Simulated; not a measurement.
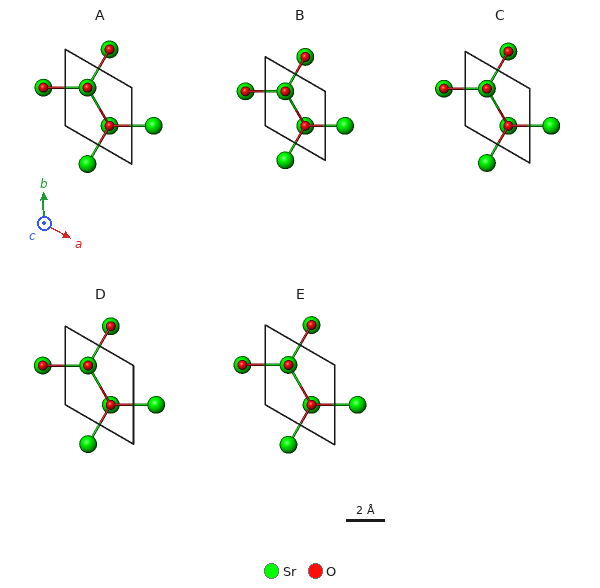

5 geometries from one relaxation of a crystal of SrO (built on the BeO-186 type type), in shuffled order. The picture is a ball-and-stick view of the cell of the calculation, seen along the c axis.

These are results of DFT, PBEsol, plane waves, PAW, not measurements. Set-up: plane-wave cutoff 420 eV; k-point mesh 6 × 6 × 4; occupations fermi dirac; smearing width 0.03 eV; no spin polarisation; cell and atoms relaxed; force threshold 0.01 eV/Å; at most 120 steps.

**Put them in the order of the run, from the start to the converged end.**

B, C, A, D, E. They are steps 0, 2, 4, 6, 16, at +298 meV per atom, +88.7 meV per atom, +81.2 meV per atom, +60.8 meV per atom relative to the last. The energy falls by 298 meV per atom in 13 accepted moves (16 points after the start). Largest force component: 0.12 eV/Å at the start, under 0.0001 eV/Å at the end. The pressure goes from 21.34 to 0.00 GPa. At 3 points the geometry stayed and the basis and grid were re-selected for the new cell (energy shift of 35.3 meV per atom at most each time). The largest moves relative to the cell, 0.31 Å, are those of Sr and O atoms. By element the largest moves are Sr 0.31 Å, O 0.31 Å. Cell: a = b 3.661 → 4.235 Å (+15.7 %), c 5.946 → 5.110 Å (−14.1 %). Volume +15.0 %. Near-neighbour distances that change, for instance: O–Sr 3.703 → 2.555 Å, O–Sr 2.243 → 2.555 Å, O–Sr 2.236 → 2.445 Å, Sr–Sr 3.647 → 3.536 Å. New near contacts form: O–Sr (3.70 → 2.55 Å). Among the angles between lasting bonds that change: O–Sr–O 109.1° → 90.0°, Sr–O–Sr 109.1° → 90.0°, Sr–O–Sr 109.9° → 120.0°. The space group (tolerance 0.01 Å) goes from P6_3mc (No. 186) to P6_3/mmc (No. 194). Cost: 26 s on 2 threads of Arm Neoverse V2, with other jobs on the host, peak memory 0.36 GiB.
